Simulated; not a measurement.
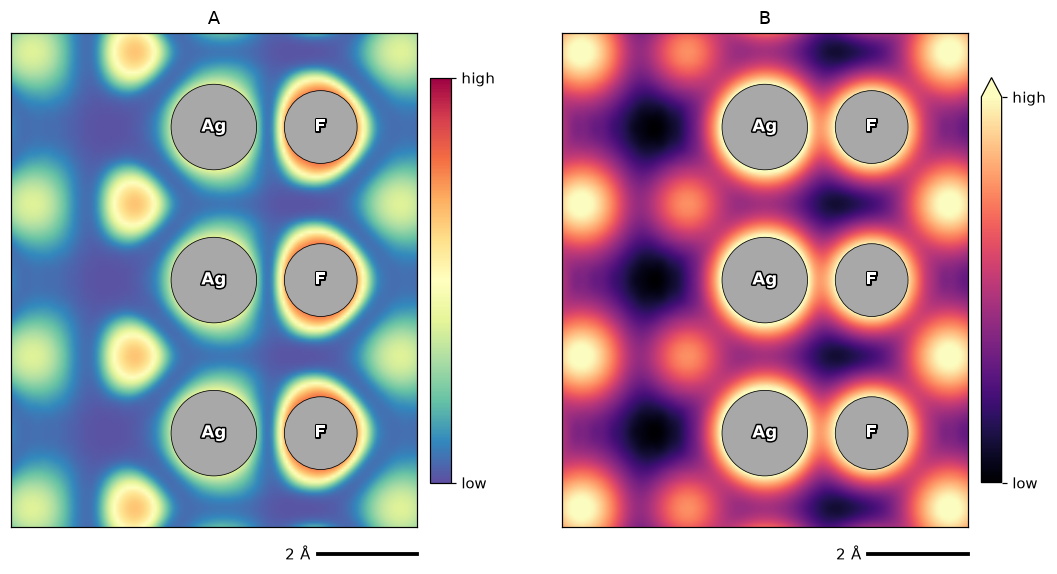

AgF: 2 fields on the (11̄0) plane of the conventional cell, with unlabelled colour scales. Grey discs cover the atomic cores.

Space group P6₃mc; started from the wurtzite prototype, which need not be the ambient phase; changed on purpose from its base cell (uniaxial z strain +0.5%).

Computed with DFT, r2SCAN, plane waves, PAW.

The panels show electron localisation function and valence pseudo-density in some order. Assign them.

Answer. Panel A: electron localisation function. Panel B: valence pseudo-density. From the grid: Ag–F (2.16 Å): ρ at the midpoint is about 0.47 e/Å³; the ELF peaks at about 0.80 in the valence shell of F, 0.6 Å from its nucleus, and drops to about 0.05 between the two atoms (no shared electron pair shows on this line).

Time and hardware: the r2SCAN single point behind this (4 atoms in its input) took 8.3 s on 2 threads (processor not recorded). The program was a development build.
